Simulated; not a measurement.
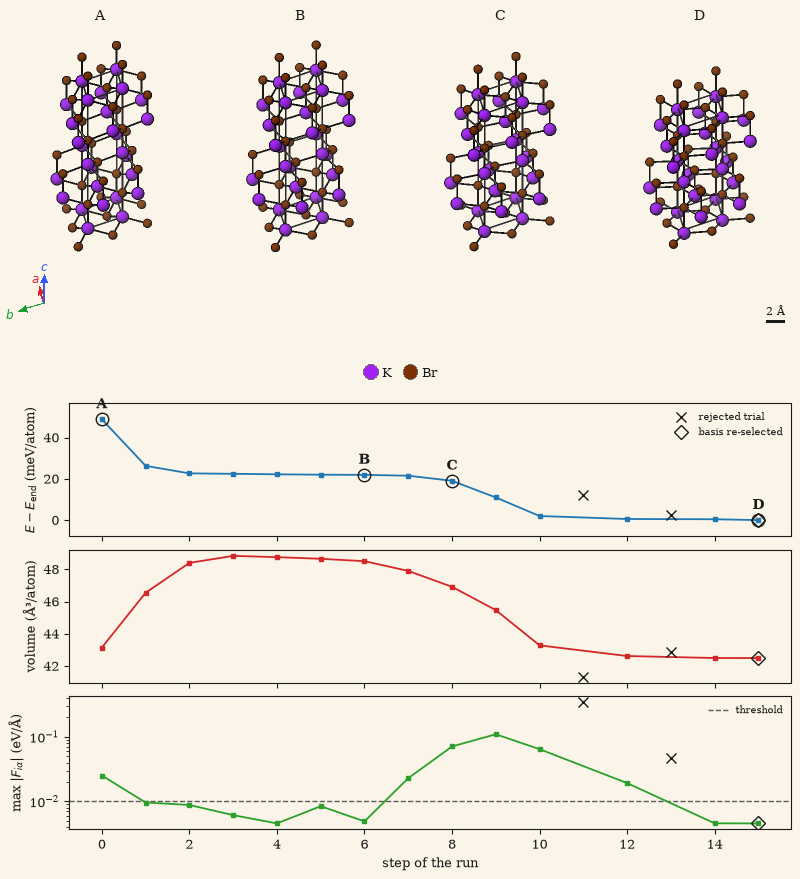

Frames of a relaxation of solid KBr (built on the 4H polytype type), marked on the history of the run. Style: ball-and-stick. Shown: the cell of the calculation, from a free direction.

The calculation used an electronic-structure code, DFT, PBEsol, plane waves, PAW.

The input:
```yaml
crystal:
  lattice:
    - [4.9600534298, 0.0, 0.0]
    - [-2.4800267149, 4.2955322744, 0.0]
    - [0.0, 0.0, 16.1995345018]
  atoms:
    - { symbol: K, position: [0.0, 0.0, 0.0] }
    - { symbol: K, position: [0.3333333333, 0.6666666667, 0.25] }
    - { symbol: K, position: [0.0, 0.0, 0.5] }
    - { symbol: K, position: [0.6666666667, 0.3333333333, 0.75] }
    - { symbol: Br, position: [0.0, 0.0, 0.1875] }
    - { symbol: Br, position: [0.3333333333, 0.6666666667, 0.4375] }
    - { symbol: Br, position: [0.0, 0.0, 0.6875] }
    - { symbol: Br, position: [0.6666666667, 0.3333333333, 0.9375] }
kpoints:
  mp_grid: { grid: [6, 6, 2] }
hamiltonian:
  xc: pbesol
scf:
  occupations: { method: fermi_dirac, width: 0.03 }
relax:
  f_tol: 0.01
  cell: {}
  max_steps: 120
```

Launched with:
```bash
dft run input.yaml --threads 4 --pin off --max-ram 4608MiB --backend cpu --events-out ev --progress --plain --runs-dir out
```

### Describe the path.

The largest moves relative to the cell, 0.43 Å, are those of K1, K3, Br6 and Br8. K3 goes along −c. By element the largest moves are K 0.43 Å, Br 0.43 Å. Cell: a = b 4.960 → 5.507 Å (+11.0 %), c 16.200 → 12.945 Å (−20.1 %). Volume −1.5 %. Among the contacts that change: K1–Br7 5.062 → 3.232 Å, K1–Br5 3.037 → 3.240 Å, K1–Br8 3.037 → 3.180 Å. New near contacts form: K1–Br7 (5.06 → 3.23 Å), K3–Br5 (5.06 → 3.23 Å). Bond angles that change, for instance: Br6–K3–Br7 109.5° → 89.0°, K2–Br6–K3 109.5° → 89.0°, K1–Br5–K2 109.5° → 90.9°. The space group stays P6_3mc (No. 186). After 12 accepted moves (15 points after the start) the energy has fallen by 48.8 meV per atom. Largest force component: 0.025 eV/Å at the start, 0.0046 eV/Å at the end. Pressure: 1.66 GPa at the start and 0.02 GPa at the end. The line search rejected the trial steps at points 11, 13 of the run, counted from 0. The SCF was repeated once at an unchanged geometry on a basis and grid sized afresh for the cell, which shifted the energy by 0.4 meV per atom at most. Cost: 54 s on 4 threads of Intel(R) Xeon(R) Platinum 8259CL CPU @ 2.50GHz (Skylake/Cascade Lake), on a shared host, peak memory 0.77 GiB. Energy changes below include the shifts from bases selected anew. From step 0 to 6: K atoms move most (0.09 Å), volume +12.4 %, energy −26.9 meV per atom. From step 6 to 8: K atoms move most (0.15 Å), volume −3.3 %, energy −2.9 meV per atom. From step 8 to 15: Br atoms move most (0.26 Å), volume −9.4 %, energy −19.0 meV per atom.
